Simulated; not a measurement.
# Density-of-states calculation, with input and output: Ge4Se7 (part 1 of 2)

The run: density-of-states calculation of Ge4Se7 (22 atoms in the cell). Method and program: DFT PBE, scalar-relativistic, plane waves, PAW, no spin polarisation.

The structure was built on a prototype by a generator; it need not be a known phase. It belongs to a series of runs on one base structure; here: 2 of 16 Se atoms taken out at random, relaxed.

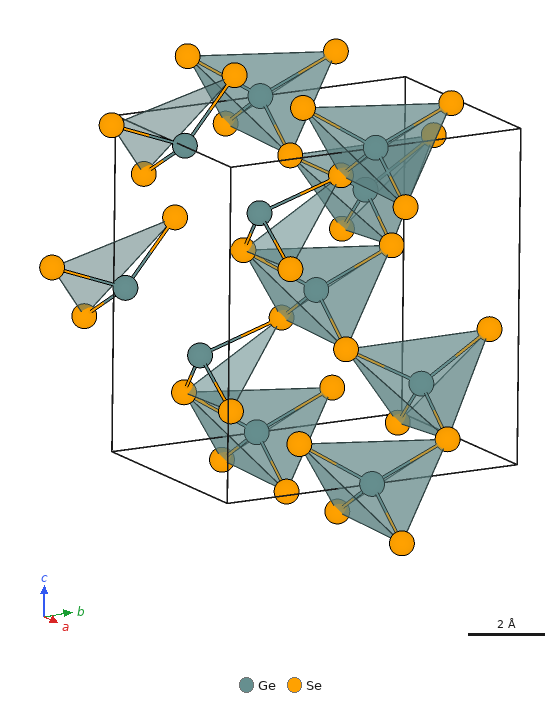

The structure (polyhedral view of the cell of the calculation, seen slightly off an axis; polyhedra are completed across the faces of the cell). An atom can appear more than once, as a periodic image.

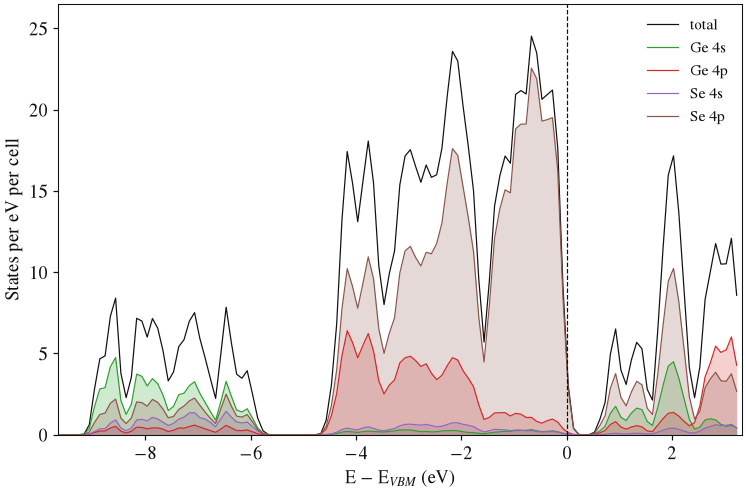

Density of states (projected on Löwdin-orthogonalised atomic shells), with energies from the valence-band top. There is a gap of 0.67 eV on the k-point mesh.

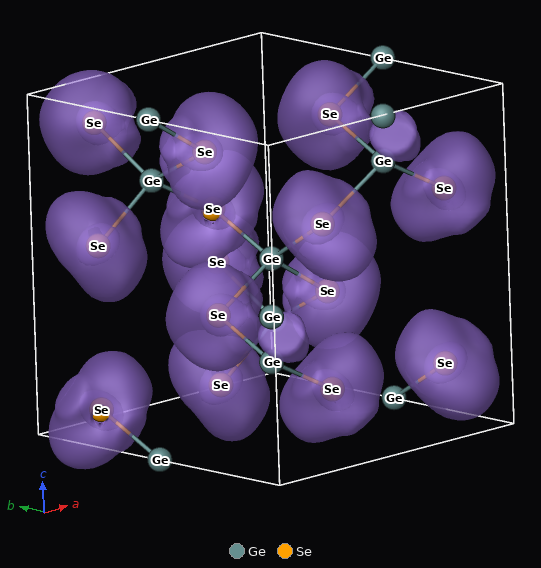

Isosurface of the electron localisation function at 0.65 (purple), seen at an oblique angle. Core shells and regions of very low density are left out. Sticks mark near contacts. The outline is the calculation cell. Values along the shortest contacts: Ge–Se (2.38 Å): the ELF is about 0.75 at the midpoint. Ge–Se (2.43 Å): the ELF is about 0.70 at the midpoint. Core electrons are frozen (PAW), so the fields are smoothed inside the atomic spheres.

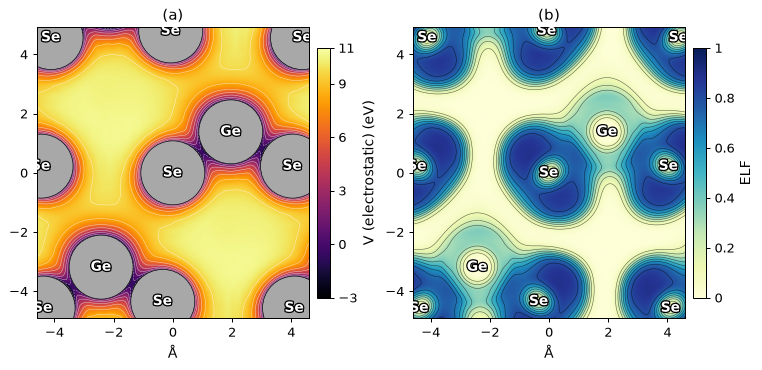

(a) electrostatic potential energy of an electron; (b) electron localisation function on the (010) plane of the calculation cell. Grey discs, where drawn, cover atomic cores. The section cuts through Ge and Se sites. Ge–Se (2.40 Å): the ELF is about 0.75 at the midpoint. Outside the cores the potential energy rises away from the atoms and is highest about 2.4 Å from the nearest atoms; outside the discs it spans about 13 eV, and its zero is arbitrary.

These pictures come from the run below.

**The input**
```yaml
crystal:
  lattice:
    - [-6.231973, 5.77182, -0.125832]
    - [6.282953, 5.8228, -0.185746]
    - [0.047654, 0.247819, -9.138619]
  atoms:
    - { symbol: Ge, position: [0.5214109739, 0.0318295037, 0.9869515503] }
    - { symbol: Ge, position: [0.0214865221, 0.0318510464, 0.486958732] }
    - { symbol: Ge, position: [0.0022528083, 0.4986913694, 0.0008214679] }
    - { symbol: Ge, position: [0.5023275287, 0.4986692525, 0.5009305872] }
    - { symbol: Ge, position: [0.2053001382, 0.2187185192, 0.2927852065] }
    - { symbol: Ge, position: [0.705267048, 0.2185860328, 0.7927530572] }
    - { symbol: Ge, position: [0.7698993673, 0.7581964157, 0.2335185848] }
    - { symbol: Ge, position: [0.2699496, 0.7582899953, 0.7334830929] }
    - { symbol: Se, position: [0.2517585645, 0.4801820885, 0.3824337813] }
    - { symbol: Se, position: [0.7516009981, 0.4800354652, 0.8824732579] }
    - { symbol: Se, position: [0.7714277658, 0.9910641542, 0.3690536484] }
    - { symbol: Se, position: [0.2713567793, 0.9911037352, 0.8691100447] }
    - { symbol: Se, position: [0.4773155773, 0.2557192324, 0.6434647771] }
    - { symbol: Se, position: [0.9772531471, 0.2559034969, 0.1435588213] }
    - { symbol: Se, position: [0.0449776821, 0.7684107127, 0.5815631641] }
    - { symbol: Se, position: [0.5448544279, 0.768411355, 0.0816673617] }
    - { symbol: Se, position: [0.2437912577, 0.507220871, 0.8604834286] }
    - { symbol: Se, position: [0.7438780963, 0.5071532587, 0.360567254] }
    - { symbol: Se, position: [0.4638234245, 0.2239124725, 0.1654720002] }
    - { symbol: Se, position: [0.9639221366, 0.223800537, 0.6656107701] }
    - { symbol: Se, position: [0.0186979243, 0.7513104134, 0.1069827078] }
    - { symbol: Se, position: [0.5188343618, 0.7512244264, 0.6071567204] }
basis:
  ecutwfc: 420
kpoints:
  mp_grid: { grid: [3, 3, 3] }
hamiltonian:
  xc: pbe
scf:
  occupations: { method: gaussian, width: 0.02 }
  n_extra_bands: 11
output:
  forces: true
  stress: true
  eigenvalues: true
  populations: true
  dos:
    method: { smearing: { sigma: 0.1, scheme: gaussian } }
    projected: true
    de: 0.02
  write_density: true
  write_potential: true
  elf: true
  volumetric_format: npy
```

Launch command:
```bash
dft run input.yaml --threads 4 --pin off --max-ram 9216MiB --backend cpu --events-out ev --progress --plain --runs-dir out
```

**Log**
```
scf.n_extra_bands = 11 over 168 filled bands (N_el = 336.0): the run solves 179 bands
Engine: dft, x86_64-unknown-linux-gnu
Pseudopotentials: kind: paw
Pseudopotential: Ge, paw, valence charge 14, recommended cutoff 420 eV (normal), Ge.paw
Pseudopotential: Se, paw, valence charge 16, recommended cutoff 420 eV (normal), Se.paw
Functional definition: PBE
  parameter kappa = 0.804
  parameter beta = 0.06672455060314922
  exchange = pbe_x(kappa = kappa, mu = beta*pi^2/3)
  correlation = pbe_c(beta = beta)
Crystal: 22 atoms, lattice volume = 662.523 Å³
Basis set: ecut = 420 eV, 12947 PW (Γ), exchange–correlation on 120×120×128 points (8 copies of the dense FFT grid, shifted against one another)
Bands: 179, of which v1, the nominal top of the filled ones, is band 168 counted from 1 (167 counted from 0)
Symmetry: 1 space group operations
Space group: P1 (ITA 1), of the structure as read, at distance tolerance 8.7e-5 Å
k-points: 14 of 27 (time reversal used)
Non-local potential: Ge, projectors of the file, l = 0: 2, l = 1: 2, l = 2: 3, l = 3: 1
Non-local potential: Se, projectors of the file, l = 0: 2, l = 1: 2, l = 2: 3, l = 3: 1
PAW form: soft (Blöchl's): semilocal exchange-correlation on the pseudo side does not see the compensation charge
PAW one-centre angular grid: Ge, 590 points (default); XC on 64 Gauss nodes
PAW one-centre angular grid: Se, 590 points (default); XC on 64 Gauss nodes
Initial density: superposition of atomic densities (neutral atoms: chi_scale 0, normalization atom), corrected by the library's trained network
Initial wavefunctions: pseudopotential atomic-orbital guess
Functional: x = pbe(κ = 0.804, μ = 0.2195149727645171), c = pbe(β = 0.06672455060314922)
SCF iter   1: F=—  HF=-110930.984774 eV  |F-HF|=—  |Δ(HF+E_count)|=         —  Δρ=2.05e-3  dr2=5.68e-2  ethr=1.77e-3  ⟨swp⟩=6.0  Hψ=9607  notcnv=0
preconditioner: auto → Resta (q_TF=auto, 2.436 Å⁻¹)  ε∞=5.1  [insulator: Δε(μ)=0.760 eV  Ē_g=7.689 eV  σ=0.020 eV  W_gap=1.00  n_scr=164 (ndim 8)  ℏωp=15.5 eV  f_vac=0.193  D(μ)=0.00/eV (n_scr^D=0)  ε∞_Penn≈5.1]
SCF iter   2: F=—  HF=-110930.971284 eV  |F-HF|=—  |Δ(HF+E_count)|=   1.35e-2  Δρ=1.10e-3  dr2=1.40e-2  ethr=1.69e-5  ⟨swp⟩=2.0  Hψ=4590  notcnv=0  defer=72
SCF iter   3: F=—  HF=-110930.969969 eV  |F-HF|=—  |Δ(HF+E_count)|=   1.31e-3  Δρ=3.71e-4  dr2=1.06e-3  ethr=4.15e-6  ⟨swp⟩=2.0  Hψ=3888  notcnv=0  defer=72
SCF iter   4: F=—  HF=-110930.969420 eV  |F-HF|=—  |Δ(HF+E_count)|=   5.50e-4  Δρ=1.54e-4  dr2=2.68e-4  ethr=3.16e-7  ⟨swp⟩=2.0  Hψ=3806  notcnv=0  defer=72
SCF iter   5: F=—  HF=-110930.969503 eV  |F-HF|=—  |Δ(HF+E_count)|=   8.29e-5  Δρ=5.37e-5  dr2=3.44e-5  ethr=7.97e-8  ⟨swp⟩=2.0  Hψ=3219  notcnv=0  defer=72
SCF iter   6: F=—  HF=-110930.969692 eV  |F-HF|=—  |Δ(HF+E_count)|=   1.89e-4  Δρ=2.14e-5  dr2=4.94e-6  ethr=1.02e-8  ⟨swp⟩=2.0  Hψ=4786  notcnv=0  defer=72
SCF iter   7: F=—  HF=-110930.969695 eV  |F-HF|=—  |Δ(HF+E_count)|=   3.18e-6  Δρ=8.15e-6  dr2=7.95e-7  ethr=1.47e-9  ⟨swp⟩=2.0  Hψ=4786  notcnv=0  defer=72
SCF iter   8: F=—  HF=-110930.969696 eV  |F-HF|=—  |Δ(HF+E_count)|=   8.56e-7  Δρ=2.82e-6  dr2=1.01e-7  ethr=2.37e-10  ⟨swp⟩=2.0  Hψ=4786  notcnv=0  defer=72
SCF iter   9: F=-110930.969696 eV  HF=-110930.969696 eV  |F-HF|=3.01e-9  |Δ(HF+E_count)|=   1.57e-7  Δρ=1.37e-6  dr2=2.21e-8  ethr=2.98e-11  ⟨swp⟩=11.5  Hψ=16887  notcnv=0
SCF 1 converged in 9 iterations: F = -110930.969696 eV  dr2 = 2.21e-8
  greatest PAW one-centre occupation: 1.000 electrons in one spin orbital (limit 2), on the Se atom at site 13 (counted from 0), in its partial waves of l = 2
SCF converged after 9 iterations
Free energy (F): -110930.969696 eV
Harris-Foulkes:  -110930.969696 eV  (|F-HF|=3.01e-9)
Internal energy: -110930.969696 eV  (E = F + TS)
E sigma→0 (E₀):  -110930.969696 eV
Fermi energy:    5.180072 eV
--- Per-component energies (eV) ---
  E_band       = -7548.262889
  E_kinetic    = 2527.738401
  E_local      = -62637.896664  (includes V_loc(G=0)·N_el)
  E_nonlocal   = -4987.114220
  E_hartree    = 29432.567408
  E_xc         = -2050.896888
  E_vxc        = -1873.688001  (∫ρ·V_xc dr)
  E_paw        = -42920.048177  (= ΣΔE_a)
  E_vpaw       = 557.571137  (= ΣTr[D̂ρ^β])
  E_aug_tail   = -0.005706  (compensation charges beyond the density's cutoff)
  E_ewald      = -30295.313850
  E_smearing   = -0.000000  (= −TS)
  E_closure    = 0.000000  (closes the sum)
  Σ components = -110930.969696   (vs F -110930.969696, Δ=0.00e0)
--- Forces (eV/Å), atoms counted from 1 ---
  atom   1  Ge    -0.00022485     0.00962263    -0.02209647
  atom   2  Ge     0.00188127     0.00783364    -0.01993213
  atom   3  Ge    -0.00091820    -0.00922561     0.00594358
  atom   4  Ge    -0.00430512    -0.01122172     0.00877889
  atom   5  Ge     0.00340352    -0.00403298     0.01304685
  atom   6  Ge     0.00164358    -0.00101919     0.01136663
  atom   7  Ge     0.00635586    -0.01085016     0.00242055
  atom   8  Ge     0.00748401    -0.01273092    -0.00010232
  atom   9  Se    -0.00464895    -0.00242144    -0.00170427
  atom  10  Se    -0.00438451    -0.00169078    -0.00125286
  atom  11  Se    -0.00995347     0.00766565    -0.00235283
  atom  12  Se    -0.01145669     0.00506690     0.00011875
  atom  13  Se     0.01263118     0.01890839    -0.00065413
  atom  14  Se     0.00889797     0.01799560    -0.00238427
  atom  15  Se    -0.00475565     0.00713282     0.01715557
  atom  16  Se    -0.00490791     0.00632582     0.01613741
  atom  17  Se    -0.00066493    -0.00917290    -0.01512780
  atom  18  Se     0.00222464    -0.00970502    -0.01601098
  atom  19  Se    -0.00055965    -0.00557211     0.00877584
  atom  20  Se     0.00118267    -0.00803917     0.00894613
  atom  21  Se     0.00014232     0.00131855    -0.00549590
  atom  22  Se     0.00095567     0.00384032    -0.00558049
  max |Σ_I F_I| component: 2.83e-5 eV/Å
--- Stress (GPa, compression-positive) ---
        0.010004       0.003012       0.031488
        0.003012      -0.002065      -0.002027
        0.031488      -0.002027      -0.035836
  P = ⅓ Tr σ = -0.0093 GPa (-0.093 kbar)
--- Band table (eV; the first three rows and the last of 14) ---
```

A run of the PBE single point behind this (22 atoms in its input) needed 2.2 min of wall time on 4 threads of Arm Neoverse V1, with a peak memory of 3.1 GiB. The host was shared, so the time is rough. The program was a development build.
